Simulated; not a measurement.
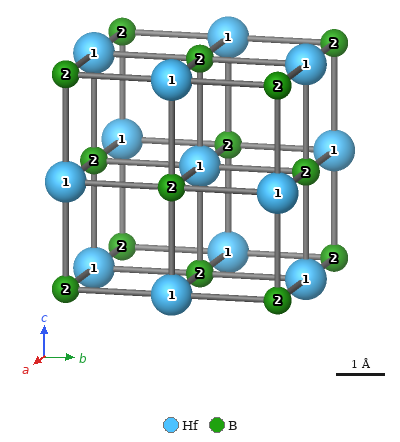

The input geometry (ball-and-stick view of the cell 4 times as large as that of the calculation, set on its symmetry axes, seen slightly off an axis; atoms are numbered from 1 in the order of the input).

# Run report: HfB, band-structure calculation

- system: HfB (2 atoms in the cell)
- method: DFT, PBE, PAW with the program's default frozen-core files, scalar-relativistic, no spin polarisation

It belongs to a series of runs on one base structure; here: volume scaled by 1, PAW files. Figures and captions count atoms from 1; the log counts them from 0 in places.

### Output
```
Hf: output.efg is read without spin–orbit coupling, which moves field gradients at and beside such atoms by some per cent and up to a factor of two; PAW files take it under magnetization.noncollinear and magnetization.spin_orbit
Engine: dft, x86_64-unknown-linux-gnu
Pseudopotentials: kind: paw
Pseudopotential: Hf, paw, valence charge 26, recommended cutoff 420 eV (normal), Hf.paw
Pseudopotential: B, paw, valence charge 3, recommended cutoff 420 eV (normal), B.paw
Functional definition: PBE
  parameter kappa = 0.804
  parameter beta = 0.06672455060314922
  exchange = pbe_x(kappa = kappa, mu = beta*pi^2/3)
  correlation = pbe_c(beta = beta)
Crystal: 2 atoms, lattice volume = 24.653 Å³
Basis set: ecut = 420 eV, 531 PW (Γ), exchange–correlation on 48×48×48 points (8 copies of the dense FFT grid, shifted against one another)
Bands: 19, of which v1, the nominal top of the filled ones, is band 15 counted from 1 (14 counted from 0)
Symmetry: 48 space group operations
Space group: Fm-3m (ITA 225), of the structure as read, at distance tolerance 2.9e-5 Å
k-points: 84 of 2197
Non-local potential: Hf, projectors of the file, l = 0: 3, l = 1: 2, l = 2: 2, l = 3: 3
Non-local potential: B, projectors of the file, l = 0: 2, l = 1: 2, l = 2: 1
PAW form: soft (Blöchl's): semilocal exchange-correlation on the pseudo side does not see the compensation charge
PAW one-centre angular grid: Hf, 590 points (default); XC on 64 Gauss nodes
PAW one-centre angular grid: B, 110 points (default); XC on 64 Gauss nodes
Initial density: superposition of atomic densities (neutral atoms: chi_scale 0, normalization atom), corrected by the library's trained network
Initial wavefunctions: pseudopotential atomic-orbital guess
Functional: x = pbe(κ = 0.804, μ = 0.2195149727645171), c = pbe(β = 0.06672455060314922)
SCF iter   1: F=—  HF=-15877.815121 eV  |F-HF|=—  |Δ(HF+E_count)|=         —  Δρ=2.93e-3  dr2=1.43e-3  ethr=1.77e-3  ⟨swp⟩=5.3  Hψ=6802  notcnv=0
preconditioner: auto → Kerker (q_TF=auto, 2.803 Å⁻¹)  [metal: Δε(μ)=0.077 eV  Ē_g=18.106 eV  σ=0.050 eV  W_gap=0.34  n_scr=14 (ndim 8)  ℏωp=38.9 eV  f_vac=0.000  D(μ)=0.98/eV (n_scr^D=8)]
SCF iter   2: F=—  HF=-15877.814858 eV  |F-HF|=—  |Δ(HF+E_count)|=   2.64e-4  Δρ=1.86e-3  dr2=6.23e-4  ethr=4.94e-6  ⟨swp⟩=2.2  Hψ=2975  notcnv=0  defer=1
SCF iter   3: F=—  HF=-15877.814911 eV  |F-HF|=—  |Δ(HF+E_count)|=   5.30e-5  Δρ=6.18e-4  dr2=6.45e-5  ethr=2.15e-6  ⟨swp⟩=2.0  Hψ=2678  notcnv=0  defer=1
SCF iter   4: F=—  HF=-15877.814793 eV  |F-HF|=—  |Δ(HF+E_count)|=   1.18e-4  Δρ=2.41e-4  dr2=9.63e-6  ethr=2.22e-7  ⟨swp⟩=2.2  Hψ=2850  notcnv=0  defer=1
SCF iter   5: F=—  HF=-15877.814798 eV  |F-HF|=—  |Δ(HF+E_count)|=   4.78e-6  Δρ=5.91e-5  dr2=4.13e-7  ethr=3.32e-8  ⟨swp⟩=2.7  Hψ=2630  notcnv=0  defer=1
SCF iter   6: F=—  HF=-15877.814795 eV  |F-HF|=—  |Δ(HF+E_count)|=   2.20e-6  Δρ=1.83e-5  dr2=2.93e-8  ethr=3.45e-10  ⟨swp⟩=11.9  Hψ=15208  notcnv=0
SCF iter   7: F=-15877.814795 eV  HF=-15877.814795 eV  |F-HF|=8.40e-10  |Δ(HF+E_count)|=   2.51e-7  Δρ=2.56e-6  dr2=5.63e-10  ethr=1.01e-10  ⟨swp⟩=9.3  Hψ=10601  notcnv=0
SCF 1 converged in 7 iterations: F = -15877.814795 eV  dr2 = 5.63e-10
  greatest PAW one-centre occupation: 0.998 electrons in one spin orbital (limit 2), on the Hf atom at site 0 (counted from 0), in its partial waves of l = 0
NSCF: frozen V_eff on 43 k-points
SCF converged after 7 iterations
Free energy (F): -15877.814795 eV
Harris-Foulkes:  -15877.814795 eV  (|F-HF|=8.40e-10)
Internal energy: -15877.806638 eV  (E = F + TS)
E sigma→0 (E₀):  -15877.810716 eV
Entropy (-TS):   -0.008157 eV (-4.079 meV/atom)
Fermi energy:    19.648364 eV
--- Per-component energies (eV) ---
  E_band       = 120.956849
  E_kinetic    = 478.945051
  E_local      = -5013.020510  (includes V_loc(G=0)·N_el)
  E_nonlocal   = -1229.742460
  E_hartree    = 2389.039430
  E_xc         = -335.089344
  E_vxc        = -308.228320  (∫ρ·V_xc dr)
  E_paw        = -7008.644236  (= ΣΔE_a)
  E_vpaw       = 1414.923962  (= ΣTr[D̂ρ^β])
  E_aug_tail   = -0.000005  (compensation charges beyond the density's cutoff)
  E_ewald      = -5159.294563
  E_smearing   = -0.008157  (= −TS)
  E_closure    = 0.000000  (closes the sum)
  Σ components = -15877.814795   (vs F -15877.814795, Δ=0.00e0)
--- Forces (eV/Å), atoms counted from 1 ---
  atom   1  Hf     0.00000000    -0.00000000    -0.00000000
  atom   2  B     -0.00000000     0.00000000    -0.00000000
  max |Σ_I F_I| component: 1.03e-28 eV/Å
--- Stress (GPa, compression-positive) ---
       29.711818      -0.000000      -0.000000
       -0.000000      29.711818      -0.000000
       -0.000000       0.000000      29.711818
  P = ⅓ Tr σ = 29.7118 GPa (297.118 kbar)
--- PAW observables at the nuclei: V_zz in 10²¹ V/m², potentials from the cell's mean, atoms counted from 1 ---
  atom   1  Hf V_zz =    +0.000000   η = 0.0000   by run symmetry: forbidden
            electrostatic potential = -14185.407722 V   contact ρ = 7528614.363044 e/Å³
  atom   2  B  V_zz =    +0.000000   η = 0.0000   by run symmetry: forbidden
            electrostatic potential = -338.118699 V   contact ρ = 488.843239 e/Å³
--- Band table (eV; the first three rows and the last of 84) ---
  k-point 0: bands = ["-40.2204", "-8.7218", "-8.7218", "-8.7218", "9.7922", "9.7922", "9.7922", "9.7923", "9.8836", "9.8836", "9.8836", "10.0901", "21.8292", "21.8292", "21.8292", "23.6899", "23.6899", "23.6899", "23.8450"]
  k-point 1: bands = ["-40.2178", "-8.7662", "-8.7263", "-8.7263", "9.7890", "9.7950", "9.7957", "9.7957", "9.8800", "9.8800", "9.8838", "10.2635", "21.2554", "21.6939", "21.6939", "22.6587", "22.6587", "23.9928", "25.3523"]
  k-point 2: bands = ["-40.2106", "-8.8873", "-8.7386", "-8.7386", "9.7838", "9.8027", "9.8057", "9.8057", "9.8702", "9.8702", "9.8842", "10.7585", "20.1520", "20.8038", "20.8038", "22.7798", "22.7798", "24.4060", "27.1204"]
  k-point 83: bands = ["-40.1602", "-9.2147", "-9.1552", "-8.9737", "9.8179", "9.8267", "9.8270", "9.8335", "9.8493", "9.8531", "9.8579", "14.0204", "17.9034", "18.3164", "18.7868", "24.7976", "25.4093", "27.5631", "27.8810"]
--- Löwdin populations: 2 sites ---
  site symbol       q [e]
     0     Hf     25.4291
     1      B      3.5481
  spilling = 0.000786 (of n_electrons = 29.000000)
```

### File populations.tsv
```
# site	symbol	l	j	q
# orbitals = lowdin
# n_electrons = 29.000000
# spilling = 0.000786
0	Hf	0_5S	-	1.924255
0	Hf	0_6S	-	0.447744
0	Hf	1_5P	-	5.958153
0	Hf	2_5D	-	3.118077
0	Hf	3_4F	-	13.980910
1	B	0_2S	-	1.021819
1	B	1_2P	-	2.526243
```

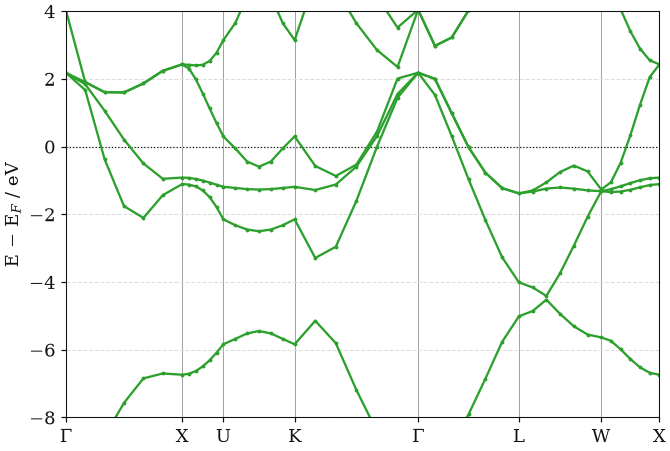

Band structure along Γ–X–U–K–Γ–L–W–X, with energies from the Fermi level. Bands cross the Fermi level: a metal at this level of theory.

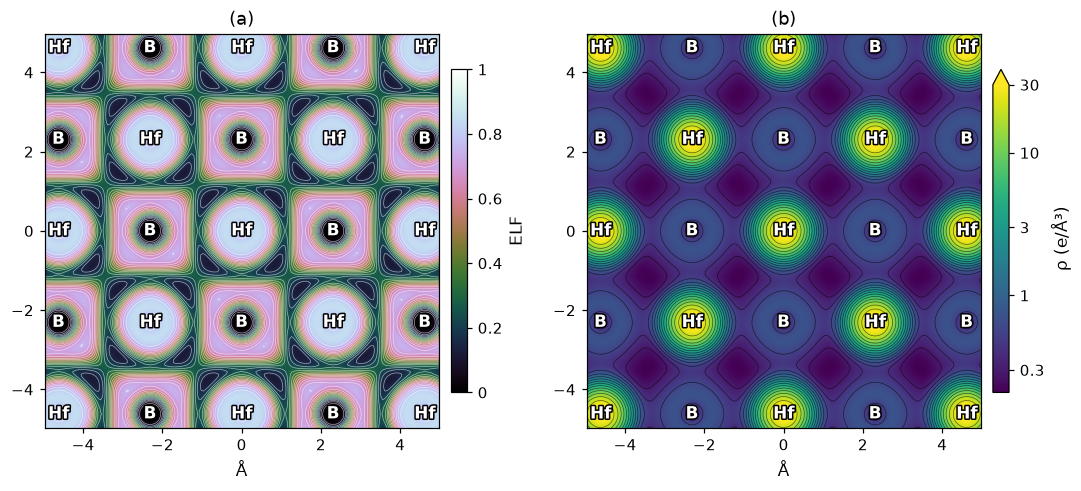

(a) ELF; (b) valence charge density (pseudo) on the (100) plane of the conventional cell. The section cuts through Hf and B sites. Hf–B (2.31 Å): the density is about 0.51 e/Å³ at the midpoint; the ELF is about 0.25 at the midpoint; no shared pair; the contact is polar. Away from the nuclei the density in this plane falls to 0.21 e/Å³ at its lowest. The strong features right at Hf lie inside the PAW spheres (semicore, d or f shells) and say nothing about bonding. The fields are those of the smooth PAW valence density.

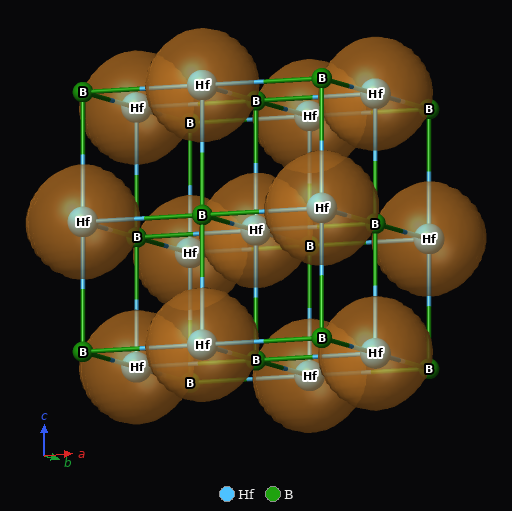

Isosurface of the valence electron density at 0.8 e/Å³ (orange), seen at an oblique angle. Sticks mark near contacts. The outline is the cell set on symmetry axes. At this value the density breaks into separate islands; it holds about 75 % of the electrons treated as valence (semicore included). It is pinched off along the Hf–B (2.31 Å) contacts. On the grid the lowest density along these lines, outside the cores, is 0.46 e/Å³ (Hf–B, 2.31 Å).

This output came from the following input.

### Input
```yaml
crystal:
  lattice:
    - [0.0, 2.31, 2.31]
    - [2.31, 0.0, 2.31]
    - [2.31, 2.31, 0.0]
  atoms:
    - { symbol: Hf, position: [0.5, 0.5, 0.5] }
    - { symbol: B, position: [0.0, 0.0, 0.0] }
kpoints:
  mp_grid: { grid: [13, 13, 13] }
  band_path:
    path:
      - [0.0, 0.0, 0.0]
      - [0.5, 0.0, 0.5]
      - [0.625, 0.25, 0.625]
      - [0.375, 0.375, 0.75]
      - [0.0, 0.0, 0.0]
      - [0.5, 0.5, 0.5]
      - [0.5, 0.25, 0.75]
      - [0.5, 0.0, 0.5]
    npoints: 6
scf:
  occupations: { method: fermi_dirac, width: 0.05 }
hamiltonian:
  xc: pbe
  pseudopotentials: { kind: paw }
output:
  forces: true
  stress: true
  eigenvalues: true
  efg: { contact_densities: true }
  populations: true
  write_density: true
  write_potential: true
  elf: true
  volumetric_format: npy
```

Run as:
```bash
dft run input.yaml --threads 1 --pin off --max-ram 2048MiB --backend cpu --events-out ev --progress --plain --runs-dir out
```

### Key numbers

```csv
quantity,value
outcome,converged
space group (tolerance 0.01 Å),Fm-3m (225)
electrons treated,29
free energy,−15877.8148 eV
Fermi energy,19.648 eV
pressure,29.71 GPa
field gradient V_zz (10²¹ V/m²),zero at all sites
electronic character,metal
largest force (length of the vector),under 0.001 eV/Å
hardware,"1 thread of AMD EPYC (Zen 3), 16 GiB of memory available, shared host"
wall time,5.2 s
peak memory,0.46 GiB
```

### Remarks

The program warns: the field gradients leave out spin–orbit coupling. Spin–orbit coupling is left out, which matters for Hf. The cell is under a pressure of 30 GPa at this level, so it is not at its volume of zero pressure.
